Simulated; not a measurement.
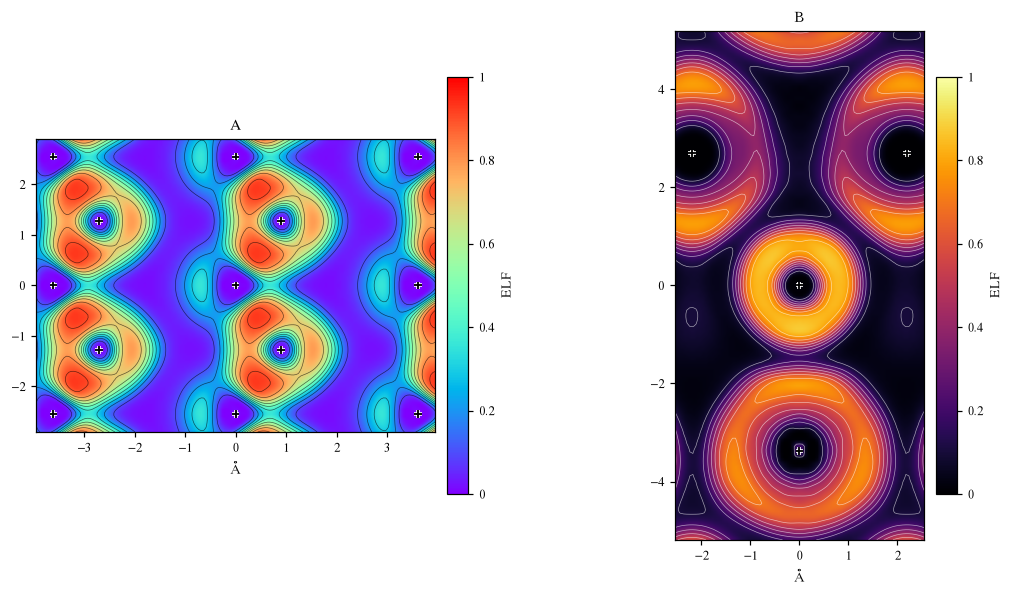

The ELF of 2 systems, each on a plane through atoms (crosses mark nuclei in the plane).

The calculation used an electronic-structure code, DFT, r2SCAN+rVV10, plane waves, PAW.

System 1: LaSbTe, the (010) plane of the conventional cell. Space group P4/nmm; a cell that goes back to a database of computed crystals (as listed there, or changed since), not necessarily the ambient phase; started from the LiBeP-129 prototype, which need not be the ambient phase.

System 2: BN, the (101) plane of the conventional cell. Space group F-43m; started from the zincblende prototype, which need not be the ambient phase.

### Which map belongs to which system?

Panel A is system 2, BN: the plane holds B and N. B–N (1.56 Å): the ELF peaks at about 0.95 between the atoms: a polar covalent bond. Panel B is system 1, LaSbTe: the plane holds La, Sb and Te. La–Sb (3.47 Å): the ELF peaks at about 0.65 in the valence shell of Sb, 1.4 Å from its nucleus, and drops to about 0.15 between the two atoms.

Wall-clock times: r2SCAN+rVV10 single point (2 atoms), 5.7 s; r2SCAN+rVV10 relaxation (6 atoms), 4.7 min. They ran on 2 threads of Intel Xeon at 2.5 GHz (Skylake/Cascade Lake). The times give a sense of scale, and aren't a controlled comparison. The hosts were shared, and the program was a development build.
